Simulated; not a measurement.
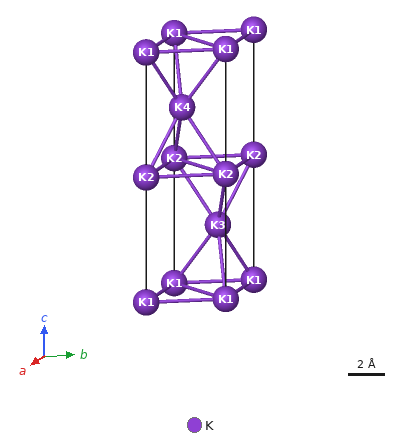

**Figure 1.** The input geometry (ball-and-stick view of the cell of the calculation, seen slightly off an axis; atoms are numbered from 1 in the order of the input). Near neighbours in the crystal (not all of them lie inside the picture): K has 12 K at 4.49 to 4.55 Å.

# Geometry relaxation, with input and output: K

The run: geometry relaxation of K (P6₃/mmc, 4 atoms in the cell). Method and program: DFT, PBE, PAW with the program's default frozen-core files, scalar-relativistic, no spin polarisation.

Its volume is 0.88 times that of the source entry. It belongs to a series of runs on one base structure; here: shape and atoms relaxed at 0.88 of the volume. Figures and captions count atoms from 1; the log counts them from 0 in places.

### Input
```yaml
crystal:
  lattice:
    - [4.5507464168, 0.0, 0.0]
    - [-2.2753732084, 3.9410620031, 0.0]
    - [0.0, 0.0, 14.5736361949]
  atoms:
    - { symbol: K, position: [0.0, 0.0, 0.0] }
    - { symbol: K, position: [0.0, 0.0, 0.5] }
    - { symbol: K, position: [0.3333333333, 0.6666666667, 0.25] }
    - { symbol: K, position: [0.6666666667, 0.3333333333, 0.75] }
kpoints:
  mp_grid: { grid: [6, 6, 4] }
scf:
  occupations: { method: fermi_dirac, width: 0.1 }
hamiltonian:
  xc: pbe
  pseudopotentials: { kind: paw }
output:
  forces: true
  stress: true
  write_density: true
  write_potential: true
  elf: true
  volumetric_format: npy
relax:
  f_tol: 0.005
  max_steps: 30
  cell: { stress_tol: 0.06, fix: [volume] }
```

Run on 1 thread of Arm Neoverse V1, 24 GiB of memory available, shared host.

Launched with:
```bash
dft run input.yaml --threads 1 --pin off --max-ram 3072MiB --backend cpu --events-out ev --progress --plain --runs-dir out
```

### The program's output
```
Engine: dft, aarch64-unknown-linux-gnu
Pseudopotentials: kind: paw
Pseudopotential: K, paw, valence charge 9, recommended cutoff 420 eV (normal), K.paw
Functional definition: PBE
  parameter kappa = 0.804
  parameter beta = 0.06672455060314922
  exchange = pbe_x(kappa = kappa, mu = beta*pi^2/3)
  correlation = pbe_c(beta = beta)
Crystal: 4 atoms, lattice volume = 261.375 Å³
Basis set: ecut = 420 eV, 5167 PW (Γ), exchange–correlation on 64×64×200 points (8 copies of the dense FFT grid, shifted against one another)
Bands: 22, of which v1, the nominal top of the filled ones, is band 18 counted from 1 (17 counted from 0)
Symmetry: 24 space group operations
Space group: P63/mmc (ITA 194), of the structure as read, at distance tolerance 6.4e-5 Å
k-points: 21 of 144
Non-local potential: K, projectors of the file, l = 0: 3, l = 1: 2, l = 2: 2
PAW form: soft (Blöchl's): semilocal exchange-correlation on the pseudo side does not see the compensation charge
PAW one-centre angular grid: K, 110 points (default); XC on 64 Gauss nodes
Initial density: superposition of atomic densities (neutral atoms: chi_scale 0, normalization atom), corrected by the library's trained network
Initial wavefunctions: pseudopotential atomic-orbital guess
Functional: x = pbe(κ = 0.804, μ = 0.2195149727645171), c = pbe(β = 0.06672455060314922)
SCF iter   1: F=—  HF=-6151.116488 eV  |F-HF|=—  |Δ(HF+E_count)|=         —  Δρ=4.21e-4  dr2=7.70e-4  ethr=1.77e-3  ⟨swp⟩=6.5  Hψ=2450  notcnv=0
preconditioner: auto → Kerker (q_TF=auto, 1.961 Å⁻¹)  [metal: Δε(μ)=0.091 eV  Ē_g=1.965 eV  σ=0.100 eV  W_gap=0.22  n_scr=38 (ndim 8)  ℏωp=4.6 eV  f_vac=0.000  D(μ)=3.11/eV (n_scr^D=6)]
SCF iter   2: F=—  HF=-6151.115782 eV  |F-HF|=—  |Δ(HF+E_count)|=   7.06e-4  Δρ=2.42e-4  dr2=3.05e-4  ethr=2.14e-6  ⟨swp⟩=2.1  Hψ=1007  notcnv=0
SCF iter   3: F=—  HF=-6151.115804 eV  |F-HF|=—  |Δ(HF+E_count)|=   2.14e-5  Δρ=7.75e-5  dr2=2.39e-5  ethr=8.47e-7  ⟨swp⟩=2.0  Hψ=754  notcnv=0
SCF iter   4: F=—  HF=-6151.115827 eV  |F-HF|=—  |Δ(HF+E_count)|=   2.34e-5  Δρ=2.06e-5  dr2=1.92e-6  ethr=6.64e-8  ⟨swp⟩=1.9  Hψ=547  notcnv=0
SCF iter   5: F=—  HF=-6151.115828 eV  |F-HF|=—  |Δ(HF+E_count)|=   5.70e-7  Δρ=6.93e-6  dr2=2.75e-7  ethr=5.34e-9  ⟨swp⟩=2.3  Hψ=795  notcnv=0
SCF iter   6: F=-6151.115828 eV  HF=-6151.115828 eV  |F-HF|=1.79e-8  |Δ(HF+E_count)|=   1.48e-7  Δρ=2.29e-6  dr2=4.94e-8  ethr=2.78e-10  ⟨swp⟩=7.6  Hψ=2692  notcnv=0
SCF 1 converged in 6 iterations: F = -6151.115828 eV  dr2 = 4.94e-8
  greatest PAW one-centre occupation: 0.988 electrons in one spin orbital (limit 2), on the K atom at site 1 (counted from 0), in its partial waves of l = 0
relax step   1: F+E_penalty+E_count = -6151.11582799 eV  Δ(F+E_penalty+E_count) = +0.000e0 eV  max|allowed force component| = 1.482e-18 eV/Å  Δτ_max = 0.0000 Å  P = +0.578 GPa  Ω = 261.375 Å³  fix = [volume]  reactions: volume +0.578 GPa  (6 SCF iters, dr2 threshold 1.00e-7 eV, accepted)
Initial density: handed on by an earlier stage of this run
Initial wavefunctions: pseudopotential atomic-orbital guess (no wavefunctions were taken with the density)
iter 1 solved again at ethr=2.08e-8 eV; its pass at ethr=3.10e-3 eV (dr2=7.47e-6 eV) is discarded
SCF iter   1: F=—  HF=-6151.115811 eV  |F-HF|=—  |Δ(HF+E_count)|=         —  Δρ=2.34e-6  dr2=4.89e-8  ethr=2.08e-8  ⟨swp⟩=4.0  Hψ=3935  notcnv=0
preconditioner: auto → Kerker (q_TF=auto, 1.961 Å⁻¹)  [metal: Δε(μ)=0.091 eV  Ē_g=1.965 eV  σ=0.100 eV  W_gap=0.22  n_scr=38 (ndim 8)  ℏωp=4.6 eV  f_vac=0.000  D(μ)=3.10/eV (n_scr^D=6)]
SCF iter   2: F=—  HF=-6151.115828 eV  |F-HF|=—  |Δ(HF+E_count)|=   1.67e-5  Δρ=1.54e-6  dr2=3.17e-8  ethr=1.36e-10  ⟨swp⟩=1.9  Hψ=592  notcnv=0
SCF iter   3: F=—  HF=-6151.115828 eV  |F-HF|=—  |Δ(HF+E_count)|=   3.30e-9  Δρ=5.79e-7  dr2=1.28e-9  ethr=8.81e-11  ⟨swp⟩=2.0  Hψ=518  notcnv=0
SCF iter   4: F=—  HF=-6151.115828 eV  |F-HF|=—  |Δ(HF+E_count)|=  2.00e-10  Δρ=1.62e-7  dr2=1.80e-10  ethr=3.54e-12  ⟨swp⟩=3.0  Hψ=895  notcnv=0
SCF iter   5: F=-6151.115828 eV  HF=-6151.115828 eV  |F-HF|=1.36e-11  |Δ(HF+E_count)|=  9.09e-12  Δρ=6.48e-8  dr2=3.59e-11  ethr=1.00e-12  ⟨swp⟩=6.4  Hψ=1995  notcnv=0
SCF 2 converged in 5 iterations: F = -6151.115828 eV  dr2 = 3.59e-11
relax step   2: F+E_penalty+E_count = -6151.11582800 eV  Δ(F+E_penalty+E_count) = -1.402e-8 eV  max|allowed force component| = 1.265e-18 eV/Å  Δτ_max = 0.0000 Å  P = +0.578 GPa  Ω = 261.375 Å³  fix = [volume]  reactions: volume +0.578 GPa  stress off target by 5.09e-3 GPa on what of the cell is left free  SCF on the basis re-selected at this cell (its energy is not comparable with the rows above)  (5 SCF iters)
```

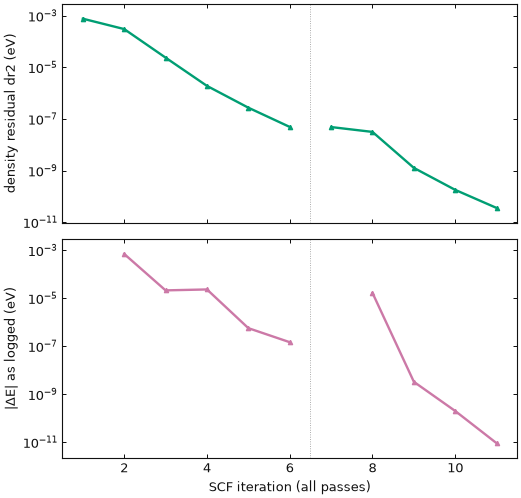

**Figure 2.** Convergence of the self-consistent field: density residual dr2 and size of the energy change against the SCF iteration. The dotted lines part the SCF passes of the relaxation: geometry steps, rejected trials and re-solves on a re-selected basis. The passes take 6 and 5 iterations.

```
basis re-selected at this cell: Δ(F+E_penalty+E_count) = -1.402e-8 eV, ΔP = +0.000 GPa vs the last step (what re-selecting the basis moved, of the pressure what is left beyond the Pulay correction that the steps carried, after the strain that the cell walked since its last selection, with what the two solves' SCF thresholds leave and, on support functions, any second-order correction that the steps lacked; it is no measure of the basis error at this ecutwfc). This SCF's stress stands 5.09e-3 GPa from its target on what of the cell is left free (relax.cell.stress_tol is 6.00e-2 GPa) and its largest allowed force component is 1.26e-18 eV/Å (relax.f_tol is 5.00e-3 eV/Å): within both
SCF converged after 5 iterations
Free energy (F): -6151.115828 eV
Harris-Foulkes:  -6151.115828 eV  (|F-HF|=1.36e-11)
Internal energy: -6151.011853 eV  (E = F + TS)
E sigma→0 (E₀):  -6151.063840 eV
Entropy (-TS):   -0.103975 eV (-25.994 meV/atom)
Fermi energy:    2.264159 eV
--- Per-component energies (eV) ---
  E_band       = -551.067799
  E_kinetic    = 1010.207204
  E_local      = -2910.216845  (includes V_loc(G=0)·N_el)
  E_nonlocal   = 52.066978
  E_hartree    = 1032.916499
  E_xc         = -535.803400
  E_vxc        = -653.188052  (∫ρ·V_xc dr)
  E_paw        = -3127.531682  (= ΣΔE_a)
  E_vpaw       = -115.770039  (= ΣTr[D̂ρ^β])
  E_aug_tail   = -0.000013  (compensation charges beyond the density's cutoff)
  E_ewald      = -1672.650593
  E_smearing   = -0.103975  (= −TS)
  E_closure    = 0.000000  (closes the sum)
  Σ components = -6151.115828   (vs F -6151.115828, Δ=0.00e0)
--- Forces (eV/Å), atoms counted from 1 ---
  atom   1  K      0.00000000    -0.00000000    -0.00000000
  atom   2  K     -0.00000000    -0.00000000     0.00000000
  atom   3  K     -0.00000000    -0.00000000     0.00000000
  atom   4  K      0.00000000     0.00000000     0.00000000
  max |Σ_I F_I| component: 1.45e-19 eV/Å
--- Stress (GPa, compression-positive) ---
        0.575103      -0.000000       0.000000
        0.000000       0.575103       0.000000
        0.000000       0.000000       0.582745
  P = ⅓ Tr σ = 0.5777 GPa (5.777 kbar)
--- Band table (eV; the first three rows and the last of 21) ---
  k-point 0: bands = ["-29.7875", "-29.7841", "-29.7837", "-29.7803", "-13.3340", "-13.2820", "-13.2811", "-13.2439", "-13.2439", "-13.2363", "-13.2363", "-13.2362", "-13.2362", "-13.2286", "-13.2286", "-13.2279", "-0.0542", "0.7492", "0.7497", "2.6520", "2.9468", "5.1747"]
  k-point 1: bands = ["-29.7872", "-29.7853", "-29.7825", "-29.7806", "-13.3301", "-13.3018", "-13.2612", "-13.2433", "-13.2433", "-13.2392", "-13.2392", "-13.2333", "-13.2333", "-13.2320", "-13.2292", "-13.2292", "-0.0020", "0.4060", "1.1728", "2.1994", "3.4188", "4.6084"]
  k-point 2: bands = ["-29.7865", "-29.7865", "-29.7814", "-29.7814", "-13.3188", "-13.3188", "-13.2437", "-13.2437", "-13.2416", "-13.2416", "-13.2416", "-13.2416", "-13.2308", "-13.2308", "-13.2308", "-13.2308", "0.1529", "0.1529", "1.6626", "1.6626", "4.0151", "4.0151"]
  k-point 20: bands = ["-29.7796", "-29.7796", "-29.7792", "-29.7792", "-13.3062", "-13.3062", "-13.3015", "-13.3015", "-13.2865", "-13.2865", "-13.2829", "-13.2829", "-13.2544", "-13.2544", "-13.2535", "-13.2535", "3.1565", "3.1565", "3.2808", "3.2808", "3.3112", "3.3112"]
--- Relaxed structure (1 steps of the walk, 1 accepted, 1 SCFs on fresh bases) ---
  F+E_penalty+E_count = -6151.11582800 eV   max|allowed force component| = 1.265e-18 eV/Å   (the final SCF, on the basis selected at the relaxed cell)
  cell:  # Å, volume = 261.3749 Å³
    - [4.550746416782791, 0.0, 0.0]
    - [-2.2753732083913953, 3.9410620031149035, 0.0]
    - [0.0, 0.0, 14.5736361949]
  atoms:
    - { symbol: K, position: [0.0, 0.0, 0.0] }
    - { symbol: K, position: [0.0, 0.0, 0.4999999999999999] }
    - { symbol: K, position: [0.3333333333333333, 0.6666666666666667, 0.24999999999999994] }
    - { symbol: K, position: [0.6666666666666667, 0.3333333333333333, 0.7499999999999998] }
```

### File v_z.tsv
```
# z_ang	v_es[eV]	v_tot[eV]
# format = dft-planar-average/11
# xc	pbe
# density_cutoff_ev	1680
# datasets	K=:simpson_from_first_knot:soft
# lattice	4.550746417	0.000000000	0.000000000
# lattice	-2.275373208	3.941062003	0.000000000
# lattice	0.000000000	0.000000000	14.573636195
# sites	4
# site	19	0.000000000	0.000000000	0.000000000
# site	19	0.000000000	0.000000000	7.286818097
# site	19	-0.000000000	2.627374669	3.643409049
# site	19	2.275373208	1.313687334	10.930227146
0.000000	-3.074024e0	-1.107454e1
0.145736	-2.866363e0	-1.077445e1
0.291473	-2.254500e0	-9.898492e0
0.437209	-1.289219e0	-8.529463e0
0.582945	-9.608604e-2	-6.839652e0
0.728682	1.106123e0	-5.101107e0
0.874418	2.087519e0	-3.615060e0
1.020155	2.756546e0	-2.536330e0
1.165891	3.205290e0	-1.792083e0
1.311627	3.529880e0	-1.268501e0
1.457364	3.759712e0	-9.170038e-1
1.603100	3.908455e0	-7.334580e-1
1.748836	3.981667e0	-7.183689e-1
1.894573	3.981810e0	-7.173940e-1
2.040309	3.908881e0	-7.328385e-1
2.186045	3.760416e0	-9.172419e-1
2.331782	3.530847e0	-1.268491e0
2.477518	3.206502e0	-1.791858e0
2.623255	2.757978e0	-2.535786e0
2.768991	2.089139e0	-3.614282e0
2.914727	1.107892e0	-5.100018e0
3.060464	-9.420976e-2	-6.838358e0
3.206200	-1.287274e0	-8.527937e0
3.351936	-2.252516e0	-9.896860e0
3.497673	-2.864359e0	-1.077270e1
3.643409	-3.072013e0	-1.107281e1
3.789145	-2.864359e0	-1.077270e1
3.934882	-2.252516e0	-9.896860e0
4.080618	-1.287274e0	-8.527937e0
4.226354	-9.420976e-2	-6.838358e0
4.372091	1.107892e0	-5.100018e0
4.517827	2.089139e0	-3.614282e0
4.663564	2.757978e0	-2.535786e0
4.809300	3.206502e0	-1.791858e0
4.955036	3.530847e0	-1.268491e0
5.100773	3.760416e0	-9.172419e-1
5.246509	3.908881e0	-7.328385e-1
5.392245	3.981810e0	-7.173940e-1
5.537982	3.981667e0	-7.183689e-1
5.683718	3.908455e0	-7.334580e-1
5.829454	3.759712e0	-9.170038e-1
5.975191	3.529880e0	-1.268501e0
6.120927	3.205290e0	-1.792083e0
6.266664	2.756546e0	-2.536330e0
6.412400	2.087519e0	-3.615060e0
6.558136	1.106123e0	-5.101107e0
6.703873	-9.608604e-2	-6.839652e0
6.849609	-1.289219e0	-8.529463e0
6.995345	-2.254500e0	-9.898492e0
7.141082	-2.866363e0	-1.077445e1
7.286818	-3.074024e0	-1.107454e1
7.432554	-2.866363e0	-1.077445e1
7.578291	-2.254500e0	-9.898492e0
7.724027	-1.289219e0	-8.529463e0
7.869764	-9.608604e-2	-6.839652e0
8.015500	1.106123e0	-5.101107e0
8.161236	2.087519e0	-3.615060e0
8.306973	2.756546e0	-2.536330e0
8.452709	3.205290e0	-1.792083e0
8.598445	3.529880e0	-1.268501e0
8.744182	3.759712e0	-9.170038e-1
8.889918	3.908455e0	-7.334580e-1
9.035654	3.981667e0	-7.183689e-1
9.181391	3.981810e0	-7.173940e-1
9.327127	3.908881e0	-7.328385e-1
9.472864	3.760416e0	-9.172419e-1
9.618600	3.530847e0	-1.268491e0
9.764336	3.206502e0	-1.791858e0
9.910073	2.757978e0	-2.535786e0
10.055809	2.089139e0	-3.614282e0
10.201545	1.107892e0	-5.100018e0
10.347282	-9.420976e-2	-6.838358e0
10.493018	-1.287274e0	-8.527937e0
10.638754	-2.252516e0	-9.896860e0
10.784491	-2.864359e0	-1.077270e1
10.930227	-3.072013e0	-1.107281e1
11.075964	-2.864359e0	-1.077270e1
11.221700	-2.252516e0	-9.896860e0
11.367436	-1.287274e0	-8.527937e0
11.513173	-9.420976e-2	-6.838358e0
11.658909	1.107892e0	-5.100018e0
11.804645	2.089139e0	-3.614282e0
11.950382	2.757978e0	-2.535786e0
12.096118	3.206502e0	-1.791858e0
12.241854	3.530847e0	-1.268491e0
12.387591	3.760416e0	-9.172419e-1
12.533327	3.908881e0	-7.328385e-1
12.679063	3.981810e0	-7.173940e-1
12.824800	3.981667e0	-7.183689e-1
12.970536	3.908455e0	-7.334580e-1
13.116273	3.759712e0	-9.170038e-1
13.262009	3.529880e0	-1.268501e0
13.407745	3.205290e0	-1.792083e0
13.553482	2.756546e0	-2.536330e0
13.699218	2.087519e0	-3.615060e0
13.844954	1.106123e0	-5.101107e0
13.990691	-9.608604e-2	-6.839652e0
14.136427	-1.289219e0	-8.529463e0
14.282163	-2.254500e0	-9.898492e0
14.427900	-2.866363e0	-1.077445e1
```

### Trajectory as extended XYZ (Å, eV, eV/Å), 2 frames, from step=1 to step=2
```
4
Lattice="4.5507 0.0000 0.0000 -2.2754 3.9411 0.0000 0.0000 0.0000 14.5736" Properties=species:S:1:pos:R:3:forces:R:3 step=1 energy=-6151.11583 pressure_GPa=0.58
K     0.0000    0.0000    0.0000    0.0000   0.0000   0.0000
K     0.0000    0.0000    7.2868    0.0000   0.0000   0.0000
K     0.0000    2.6274    3.6434    0.0000   0.0000   0.0000
K     2.2754    1.3137   10.9302    0.0000   0.0000   0.0000
4
Lattice="4.5507 0.0000 0.0000 -2.2754 3.9411 0.0000 0.0000 0.0000 14.5736" Properties=species:S:1:pos:R:3:forces:R:3 step=2 energy=-6151.11583 pressure_GPa=0.58
K     0.0000    0.0000    0.0000    0.0000   0.0000   0.0000
K     0.0000    0.0000    7.2868    0.0000   0.0000   0.0000
K     0.0000    2.6274    3.6434    0.0000   0.0000   0.0000
K     2.2754    1.3137   10.9302    0.0000   0.0000   0.0000
```

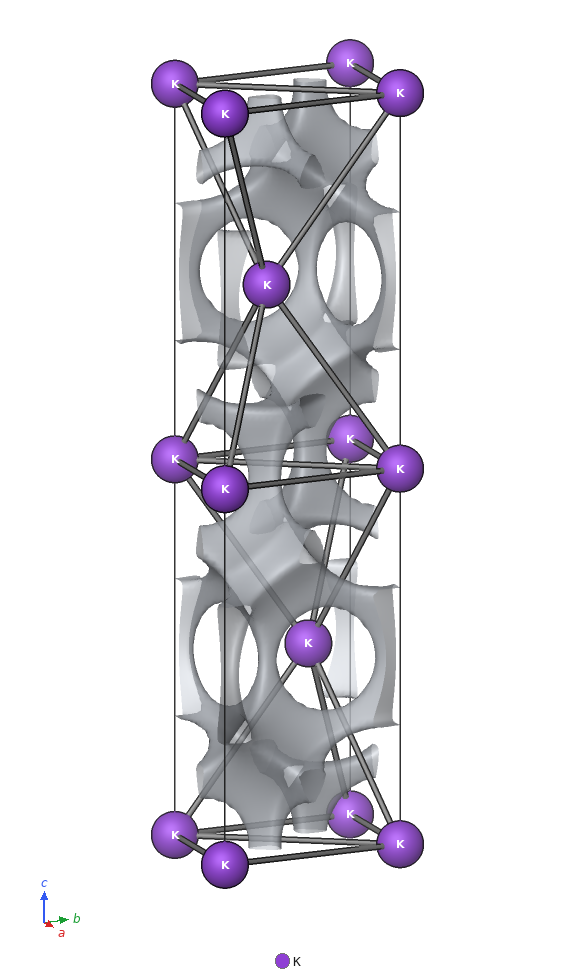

**Figure 3.** Isosurface of the ELF at 0.4 (grey), seen slightly off an axis. Core shells and regions of very low density are left out. Sticks mark near contacts. The outline is the cell set on symmetry axes. Along the contacts the grid gives the following. K–K (4.49 Å): the ELF is about 0.25 at the midpoint; no localised pair between them. K–K (4.55 Å): the ELF is about 0.25 at the midpoint (no localised pair between them). The plotted fields are those of the smooth pseudo-waves, so they aren't physical inside the PAW spheres.

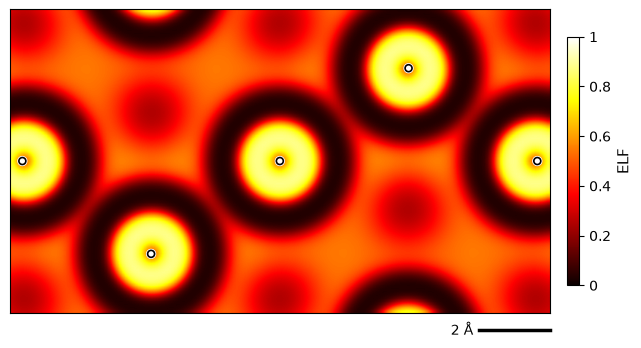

**Figure 4.** Electron localisation function on the (110) plane of the conventional cell. Circles mark the nuclei in the plane (K). The section cuts through K sites. K–K (4.49 Å): the ELF is about 0.25 at the midpoint; no shared electron pair. 5. The strong features right at K lie inside the PAW spheres (semicore, d or f shells) and say nothing about bonding.

### Summary

- outcome: converged
- space group (tolerance 0.01 Å): P6₃/mmc (194)
- electrons treated: 36
- free energy: −6151.1158 eV
- Fermi energy: 2.264 eV
- pressure: 0.58 GPa
- final volume: 261.37 Å³
- largest force (length of the vector) at the end: under 0.001 eV/Å
- final cell: a = 4.551 Å, b = 4.551 Å, c = 14.574 Å, α = 90.00°, β = 90.00°, γ = 120.00°
- wall time: 14 s
- peak memory: 0.45 GiB
